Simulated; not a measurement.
## Single-point calculation of GaAs

GaAs (4 atoms in the cell), computed with DFT, LDA, plane waves, PAW, no spin polarisation.

The structure was built on a prototype by a generator. The geometry comes from this level: r2SCAN. It belongs to a series of runs on one base structure; here: drawn settings. Figures and captions count atoms from 1; the log counts them from 0 in places.

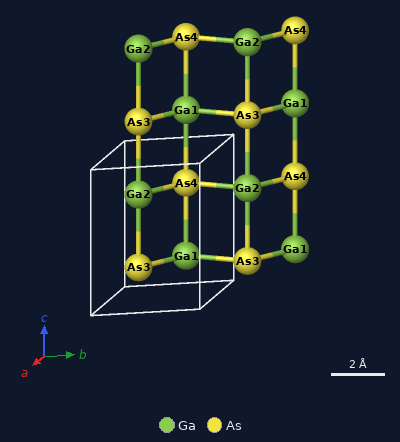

Fig. 1: The input geometry (ball-and-stick view of the cell of the calculation, repeated 1 × 2 × 2, seen slightly off an axis; atoms are numbered from 1 in the order of the input). Near neighbours in the crystal (not all of them lie inside the picture): Ga has 5 As at 2.45 to 2.89 Å; As has 5 Ga at 2.45 to 2.89 Å.

**Summary**

- outcome: converged
- space group (tolerance 0.01 Å): P6₃/mmc (194)
- electrons treated: 56
- free energy: −16961.2749 eV
- Fermi energy: 7.866 eV
- band gap: none (metallic)
- hardware: 4 threads of Arm Neoverse V2, 24 GiB of memory available, shared host
- wall time: 44 s (CPU time 2.9 min)
- peak memory: 0.83 GiB

**Notes**

Settings noted for this run: drawn settings. Warnings of the run: the optical spectrum is taken on partly filled bands.

**Input file**
```yaml
crystal:
  lattice:
    - [4.2497555659, 0.0, 0.0]
    - [-2.124877783, 3.6803962799, 0.0]
    - [0.0, 0.0, 5.7732405026]
  atoms:
    - { symbol: Ga, position: [0.3333333333, 0.6666666667, 0.25] }
    - { symbol: Ga, position: [0.6666666667, 0.3333333333, 0.75] }
    - { symbol: As, position: [0.6666666667, 0.3333333333, 0.25] }
    - { symbol: As, position: [0.3333333333, 0.6666666667, 0.75] }
kpoints:
  mp_grid: { grid: [6, 6, 4] }
hamiltonian:
  xc: lda
scf:
  occupations: { method: fermi_dirac, width: 0.02 }
output:
  optics:
    e_range: [0, 20]
    de: 0.1
    sigma: 0.05
    scissors: 0
    scheme: fermi_dirac
    drude_damping: 0.02
    bands: scf
  write_density: true
  write_potential: true
  elf: true
  volumetric_format: npy
```

Command:
```bash
dft run input.yaml --threads 4 --pin off --max-ram 3686MiB --backend cpu --events-out ev --progress --plain --runs-dir out
```

**Log**
```
Engine: dft, aarch64-unknown-linux-gnu
Pseudopotentials: kind: paw
Pseudopotential: Ga, paw, valence charge 13, recommended cutoff 420 eV (normal), Ga.paw
Pseudopotential: As, paw, valence charge 15, recommended cutoff 420 eV (normal), As.paw
Functional definition: SPW92
  exchange = slater_x
  correlation = pw_c
Crystal: 4 atoms, lattice volume = 90.298 Å³
Basis set: ecut = 420 eV, 1753 PW (Γ)
Bands: 34, of which v1, the nominal top of the filled ones, is band 28 counted from 1 (27 counted from 0)
Symmetry: 24 space group operations
Space group: P63/mmc (ITA 194), of the structure as read, at distance tolerance 4.5e-5 Å
k-points: 21 of 144
Non-local potential: Ga, projectors of the file, l = 0: 2, l = 1: 2, l = 2: 3, l = 3: 1
Non-local potential: As, projectors of the file, l = 0: 2, l = 1: 2, l = 2: 3, l = 3: 1
PAW form: soft (Blöchl's): semilocal exchange-correlation on the pseudo side does not see the compensation charge
PAW frozen core: Ga, regenerated for the run's functional, and the local potential with it (the file was generated under x = pbe(κ = 0.804, μ = 0.2195149727645171), c = pbe(β = 0.06672455060314922))
PAW frozen core: As, regenerated for the run's functional, and the local potential with it (the file was generated under x = pbe(κ = 0.804, μ = 0.2195149727645171), c = pbe(β = 0.06672455060314922))
PAW one-centre angular grid: Ga, 590 points (default); XC on 64 Gauss nodes
PAW one-centre angular grid: As, 590 points (default); XC on 64 Gauss nodes
Initial density: superposition of atomic densities (neutral atoms: chi_scale 0, normalization atom), corrected by the library's trained network
Initial wavefunctions: pseudopotential atomic-orbital guess
Functional: x = slater, c = lda
SCF iter   1: F=—  HF=-16961.290054 eV  |F-HF|=—  |Δ(HF+E_count)|=         —  Δρ=7.21e-3  dr2=4.07e-2  ethr=1.77e-3  ⟨swp⟩=6.2  Hψ=2632  notcnv=0
preconditioner: auto → LDOS  [insulator: Δε(μ)=0.330 eV  Ē_g=14.430 eV  σ=0.020 eV  W_gap=0.68  n_scr=22 (ndim 8)  ℏωp=23.4 eV  f_vac=0.097  D(μ)=2.20/eV (n_scr^D=20)  ε∞_Penn≈3.6  β→1.0]
SCF iter   2: F=—  HF=-16961.275947 eV  |F-HF|=—  |Δ(HF+E_count)|=   1.41e-2  Δρ=1.21e-3  dr2=1.56e-3  ethr=7.26e-5  ⟨swp⟩=3.0  Hψ=1568  notcnv=0  defer=28
SCF iter   3: F=—  HF=-16961.276642 eV  |F-HF|=—  |Δ(HF+E_count)|=   6.95e-4  Δρ=1.71e-3  dr2=1.43e-3  ethr=2.79e-6  ⟨swp⟩=2.0  Hψ=1372  notcnv=0  defer=28
SCF iter   4: F=—  HF=-16961.274919 eV  |F-HF|=—  |Δ(HF+E_count)|=   1.72e-3  Δρ=3.32e-4  dr2=6.67e-5  ethr=2.56e-6  ⟨swp⟩=2.0  Hψ=1372  notcnv=0  defer=28
SCF iter   5: F=—  HF=-16961.274856 eV  |F-HF|=—  |Δ(HF+E_count)|=   6.31e-5  Δρ=4.26e-5  dr2=2.08e-6  ethr=1.19e-7  ⟨swp⟩=2.0  Hψ=1278  notcnv=0  defer=28
SCF iter   6: F=—  HF=-16961.274852 eV  |F-HF|=—  |Δ(HF+E_count)|=   4.48e-6  Δρ=1.45e-5  dr2=3.07e-7  ethr=3.72e-9  ⟨swp⟩=2.0  Hψ=1278  notcnv=0  defer=28
SCF iter   7: F=—  HF=-16961.274852 eV  |F-HF|=—  |Δ(HF+E_count)|=   7.51e-8  Δρ=3.22e-6  dr2=1.65e-8  ethr=5.48e-10  ⟨swp⟩=2.0  Hψ=779  notcnv=0  defer=28
SCF iter   8: F=—  HF=-16961.274852 eV  |F-HF|=—  |Δ(HF+E_count)|=   1.35e-9  Δρ=3.74e-7  dr2=1.95e-10  ethr=2.95e-11  ⟨swp⟩=2.5  Hψ=989  notcnv=0  defer=28
SCF iter   9: F=-16961.274852 eV  HF=-16961.274852 eV  |F-HF|=0.00e0  |Δ(HF+E_count)|=  7.28e-12  Δρ=3.44e-8  dr2=1.66e-12  ethr=1.00e-12  ⟨swp⟩=5.9  Hψ=2437  notcnv=0
SCF 1 converged in 9 iterations: F = -16961.274852 eV  dr2 = 1.66e-12
  greatest PAW one-centre occupation: 0.999 electrons in one spin orbital (limit 2), on the As atom at site 3 (counted from 0), in its partial waves of l = 2
Optics k sum: 0 of 21 k-points
Optics k sum: 2 of 21 k-points
Optics k sum: 3 of 21 k-points
Optics k sum: 4 of 21 k-points
Optics k sum: 5 of 21 k-points
Optics k sum: 6 of 21 k-points
Optics k sum: 7 of 21 k-points
Optics k sum: 8 of 21 k-points
Optics k sum: 9 of 21 k-points
Optics k sum: 10 of 21 k-points
Optics k sum: 11 of 21 k-points
Optics k sum: 12 of 21 k-points
Optics k sum: 13 of 21 k-points
Optics k sum: 14 of 21 k-points
Optics k sum: 15 of 21 k-points
Optics k sum: 16 of 21 k-points
Optics k sum: 17 of 21 k-points
Optics k sum: 18 of 21 k-points
Optics k sum: 19 of 21 k-points
Optics k sum: 20 of 21 k-points
Optics k sum: 21 of 21 k-points
Optics k sum: 0 of 21 k-points
Optics k sum: 2 of 21 k-points
Optics k sum: 3 of 21 k-points
Optics k sum: 4 of 21 k-points
Optics k sum: 5 of 21 k-points
Optics k sum: 6 of 21 k-points
Optics k sum: 7 of 21 k-points
Optics k sum: 8 of 21 k-points
Optics k sum: 9 of 21 k-points
Optics k sum: 10 of 21 k-points
Optics k sum: 11 of 21 k-points
Optics k sum: 12 of 21 k-points
Optics k sum: 13 of 21 k-points
Optics k sum: 14 of 21 k-points
Optics k sum: 15 of 21 k-points
Optics k sum: 16 of 21 k-points
Optics k sum: 17 of 21 k-points
Optics k sum: 18 of 21 k-points
Optics k sum: 19 of 21 k-points
Optics k sum: 20 of 21 k-points
Optics k sum: 21 of 21 k-points
Optics k sum: 0 of 21 k-points
Optics k sum: 2 of 21 k-points
Optics k sum: 3 of 21 k-points
Optics k sum: 4 of 21 k-points
Optics k sum: 5 of 21 k-points
Optics k sum: 6 of 21 k-points
Optics k sum: 7 of 21 k-points
Optics k sum: 8 of 21 k-points
Optics k sum: 9 of 21 k-points
Optics k sum: 10 of 21 k-points
Optics k sum: 11 of 21 k-points
Optics k sum: 12 of 21 k-points
Optics k sum: 13 of 21 k-points
Optics k sum: 14 of 21 k-points
Optics k sum: 15 of 21 k-points
Optics k sum: 16 of 21 k-points
Optics k sum: 17 of 21 k-points
Optics k sum: 18 of 21 k-points
Optics k sum: 19 of 21 k-points
Optics k sum: 20 of 21 k-points
Optics k sum: 21 of 21 k-points
Optics k sum: 0 of 21 k-points
Optics k sum: 2 of 21 k-points
Optics k sum: 3 of 21 k-points
Optics k sum: 4 of 21 k-points
Optics k sum: 5 of 21 k-points
Optics k sum: 6 of 21 k-points
Optics k sum: 7 of 21 k-points
Optics k sum: 8 of 21 k-points
Optics k sum: 9 of 21 k-points
Optics k sum: 10 of 21 k-points
Optics k sum: 11 of 21 k-points
Optics k sum: 12 of 21 k-points
Optics k sum: 13 of 21 k-points
Optics k sum: 14 of 21 k-points
Optics k sum: 15 of 21 k-points
Optics k sum: 16 of 21 k-points
Optics k sum: 17 of 21 k-points
Optics k sum: 18 of 21 k-points
Optics k sum: 19 of 21 k-points
Optics k sum: 20 of 21 k-points
Optics k sum: 21 of 21 k-points
SCF converged after 9 iterations
Free energy (F): -16961.274852 eV
Harris-Foulkes:  -16961.274852 eV  (|F-HF|=0.00e0)
Internal energy: -16961.273208 eV  (E = F + TS)
E sigma→0 (E₀):  -16961.274030 eV
Entropy (-TS):   -0.001644 eV (-0.411 meV/atom)
Fermi energy:    7.865683 eV
--- Per-component energies (eV) ---
  E_band       = -647.069706
  E_kinetic    = 438.643116
  E_local      = -7804.739078  (includes V_loc(G=0)·N_el)
  E_nonlocal   = -478.487073
  E_hartree    = 3922.445413
  E_xc         = -295.313907
  E_vxc        = -275.923320  (∫ρ·V_xc dr)
  E_paw        = -7331.447448  (= ΣΔE_a)
  E_vpaw       = -371.454011  (= ΣTr[D̂ρ^β])
  E_aug_tail   = -0.000219  (compensation charges beyond the density's cutoff)
  E_ewald      = -5419.981432
  E_core_change = 7.607420  (= ΣΔE_core)
  E_smearing   = -0.001644  (= −TS)
  E_closure    = -0.000000  (closes the sum)
  Σ components = -16961.274852   (vs F -16961.274852, Δ=0.00e0)
--- Band table (eV; the first three rows and the last of 21) ---
  k-point 0: bands = ["-27.4881", "-27.4881", "-27.4881", "-27.4881", "-27.4666", "-27.4660", "-27.4638", "-27.4638", "-27.4614", "-27.4614", "-7.1577", "-7.0434", "-7.0434", "-7.0433", "-7.0433", "-7.0335", "-6.9932", "-6.9932", "-6.9617", "-6.9617", "-4.8523", "-2.4904", "2.8605", "5.3038", "5.7555", "5.7555", "7.4313", "7.4313", "7.8598", "8.8593", "10.8374", "10.8374", "13.0136", "13.0136"]
  k-point 1: bands = ["-27.4881", "-27.4881", "-27.4881", "-27.4881", "-27.4665", "-27.4661", "-27.4635", "-27.4635", "-27.4618", "-27.4618", "-7.1379", "-7.0495", "-7.0457", "-7.0457", "-7.0451", "-7.0451", "-6.9865", "-6.9865", "-6.9648", "-6.9648", "-4.6180", "-3.0267", "3.6404", "5.8417", "5.9583", "5.9583", "6.4618", "7.1346", "7.1346", "9.9315", "10.9684", "10.9684", "12.0023", "12.4358"]
  k-point 2: bands = ["-27.4881", "-27.4881", "-27.4881", "-27.4881", "-27.4663", "-27.4663", "-27.4626", "-27.4626", "-27.4626", "-27.4626", "-7.0919", "-7.0919", "-7.0472", "-7.0472", "-7.0472", "-7.0472", "-6.9740", "-6.9740", "-6.9740", "-6.9740", "-3.9481", "-3.9481", "5.0017", "5.0017", "6.4994", "6.4994", "6.4994", "6.4994", "7.7030", "7.7030", "11.5253", "11.5253", "11.5253", "11.5253"]
  k-point 20: bands = ["-27.4880", "-27.4880", "-27.4880", "-27.4880", "-27.4660", "-27.4660", "-27.4628", "-27.4628", "-27.4625", "-27.4625", "-7.0948", "-7.0948", "-7.0337", "-7.0337", "-7.0119", "-7.0119", "-6.9827", "-6.9827", "-6.9815", "-6.9815", "-2.6116", "-2.6116", "0.7968", "0.7968", "3.9718", "3.9718", "8.1397", "8.1397", "10.3174", "10.3174", "12.4148", "12.4148", "13.2125", "13.2125"]
```

**File rho_z.tsv**
```
# z_ang	rho[e/angstrom^3]
# format = dft-planar-average/11
# lattice	4.249755566	0.000000000	0.000000000
# lattice	-2.124877783	3.680396280	0.000000000
# lattice	0.000000000	0.000000000	5.773240503
# sites	4
# site	31	-0.000000000	2.453597520	1.443310126
# site	31	2.124877783	1.226798760	4.329930377
# site	33	2.124877783	1.226798760	1.443310126
# site	33	-0.000000000	2.453597520	4.329930377
0.000000	8.979278e-2
0.144331	9.466446e-2
0.288662	1.096824e-1
0.432993	1.369969e-1
0.577324	1.806396e-1
0.721655	2.538567e-1
0.865986	3.961222e-1
1.010317	6.967118e-1
1.154648	1.246468e0
1.298979	1.918614e0
1.443310	2.246069e0
1.587641	1.918614e0
1.731972	1.246468e0
1.876303	6.967118e-1
2.020634	3.961222e-1
2.164965	2.538567e-1
2.309296	1.806396e-1
2.453627	1.369969e-1
2.597958	1.096824e-1
2.742289	9.466446e-2
2.886620	8.979278e-2
3.030951	9.466446e-2
3.175282	1.096824e-1
3.319613	1.369969e-1
3.463944	1.806396e-1
3.608275	2.538567e-1
3.752606	3.961222e-1
3.896937	6.967118e-1
4.041268	1.246468e0
4.185599	1.918614e0
4.329930	2.246069e0
4.474261	1.918614e0
4.618592	1.246468e0
4.762923	6.967118e-1
4.907254	3.961222e-1
5.051585	2.538567e-1
5.195916	1.806396e-1
5.340247	1.369969e-1
5.484578	1.096824e-1
5.628909	9.466446e-2
```

**File v_z.tsv**
```
# z_ang	v_es[eV]	v_tot[eV]
# format = dft-planar-average/11
# xc	lda
# density_cutoff_ev	1680
# datasets	Ga=:simpson_from_first_knot:soft:shift=-2981024	As=:simpson_from_first_knot:soft:shift=-2667139
# lattice	4.249755566	0.000000000	0.000000000
# lattice	-2.124877783	3.680396280	0.000000000
# lattice	0.000000000	0.000000000	5.773240503
# sites	4
# site	31	-0.000000000	2.453597520	1.443310126
# site	31	2.124877783	1.226798760	4.329930377
# site	33	2.124877783	1.226798760	1.443310126
# site	33	-0.000000000	2.453597520	4.329930377
0.000000	1.095132e1	3.701407e0
0.144331	1.077953e1	3.426268e0
0.288662	1.025362e1	2.599157e0
0.432993	9.258025e0	1.126790e0
0.577324	7.569594e0	-1.181333e0
0.721655	5.499210e0	-3.969485e0
0.865986	3.772538e0	-6.464409e0
1.010317	2.767249e0	-8.215154e0
1.154648	2.394248e0	-9.198688e0
1.298979	2.355217e0	-9.619803e0
1.443310	2.379322e0	-9.721448e0
1.587641	2.355217e0	-9.619803e0
1.731972	2.394248e0	-9.198688e0
1.876303	2.767249e0	-8.215154e0
2.020634	3.772538e0	-6.464409e0
2.164965	5.499210e0	-3.969485e0
2.309296	7.569594e0	-1.181333e0
2.453627	9.258025e0	1.126790e0
2.597958	1.025362e1	2.599157e0
2.742289	1.077953e1	3.426268e0
2.886620	1.095132e1	3.701407e0
3.030951	1.077953e1	3.426268e0
3.175282	1.025362e1	2.599157e0
3.319613	9.258025e0	1.126790e0
3.463944	7.569594e0	-1.181333e0
3.608275	5.499210e0	-3.969485e0
3.752606	3.772538e0	-6.464409e0
3.896937	2.767249e0	-8.215154e0
4.041268	2.394248e0	-9.198688e0
4.185599	2.355217e0	-9.619803e0
4.329930	2.379322e0	-9.721448e0
4.474261	2.355217e0	-9.619803e0
4.618592	2.394248e0	-9.198688e0
4.762923	2.767249e0	-8.215154e0
4.907254	3.772538e0	-6.464409e0
5.051585	5.499210e0	-3.969485e0
5.195916	7.569594e0	-1.181333e0
5.340247	9.258025e0	1.126790e0
5.484578	1.025362e1	2.599157e0
5.628909	1.077953e1	3.426268e0
```

**File optics_head.txt**
```
# E[eV]	eps2_interband_xx	eps2_interband_yy	eps2_interband_zz	eps2_interband_xy	eps2_interband_xz	eps2_interband_yz	eps1_interband_xx	eps1_interband_yy	eps1_interband_zz	eps1_interband_xy	eps1_interband_xz	eps1_interband_yz	eps2_xx	eps2_yy	eps2_zz	eps2_xy	eps2_xz	eps2_yz	eps1_xx	eps1_yy	eps1_zz	eps1
# format = dft-optics/6
# intraband_term = drude
# n_periodic_directions = 3
# eps1_interband_at_0(xx yy zz xy xz yz) = 114.237604 114.237604 81.597203 -0.000000 0.000000 0.000000
# k_sum = mesh_cells
# eps2_relative_error = 0.0044
# drude_weight_relative_error = 0.0105
# eps1_interband_at_0_relative_error = 0.0093
# f_sum_interband_n_eff(xx yy zz) = 12.464983 12.464983 10.694242
# f_sum_interband_n_eff_momentum_only(xx yy zz) = 12.288234 12.288234 10.935364
# fermi_ev = 8.005358
# fermi_mp_grid = 6 6 4
# fermi_mp_shift = 0 0 0
# occupation_method = fermi_dirac
# smearing_width_ev = 2e-2
# drude_damping_ev = 2e-2
# drude_plasma_energy_squared_ev2(xx yy zz xy xz yz) = 23.165796 23.165796 36.182786 -0.000000 -0.000000 0.000000
# drude_plasma_energy_ev(xx yy zz) = 4.813086 4.813086 6.015213
# f_sum_intraband_n_eff(xx yy zz) = 1.517088 1.517088 2.369548
# unresolved_interband_energy_squared_ev2(xx yy zz xy xz yz) = 0.000000 0.000000 0.000000 0.000000 0.000000 0.000000
# f_sum_unresolved_interband_n_eff(xx yy zz) = 0.000000 0.000000 0.000000
# f_sum_n_eff(xx yy zz) = 13.982071 13.982071 13.063791 of n_electrons = 56.000000
# loss_f_sum_n_eff(xx yy zz) = 13.979930 13.979930 13.060690
# perfect_screening_sum(xx yy zz) = 0.999999 0.999999 0.999998
# perfect_screening_sum_on_rows(xx yy zz) = 1.000325 1.000325 0.997679
# perfect_screening_limit(xx yy zz) = 1.000000 1.000000 1.000000
# the maxima of the summed bands' own loss function (the loss_summed_bands columns) are measured between the rows too: peak_sampling_summed_bands says what part of their heights the rows count for, and missed_extrema_summed_bands lists those of which they count for under four fifths, the half width
# peak_sampling_summed_bands_xx(least_part_sampled least_sampled_at_ev n_extrema n_missed) = 8.984946e-1 1.4443493874718796 17 0
# peak_sampling_summed_bands_yy(least_part_sampled least_sampled_at_ev n_extrema n_missed) = 8.984946e-1 1.4443493874718794 17 0
# peak_sampling_summed_bands_zz(least_part_sampled least_sampled_at_ev n_extrema n_missed) = 5.262666e-1 1.3561482989390958 14 1
# missed_extrema_summed_bands_zz_0(kind at_ev height curvature_half_width_ev lorentzian_area_ev part_sampled) = finite 1.3561482989390958 3.565574e-1 4.697626e-2 5.262084e-2 5.262666e-1
# n_bands = 34
# the loss_summed_bands columns' heights are not shown to be converged in n_bands (the SCF's count)
# valid_up_to_ev = 3.109423
# loss_band_truncation_warned_of = loss_summed_bands_xx loss_summed_bands_yy loss_summed_bands_zz
# evaluated_top_ev = 44.600000
# all_electron_strengths = true
```
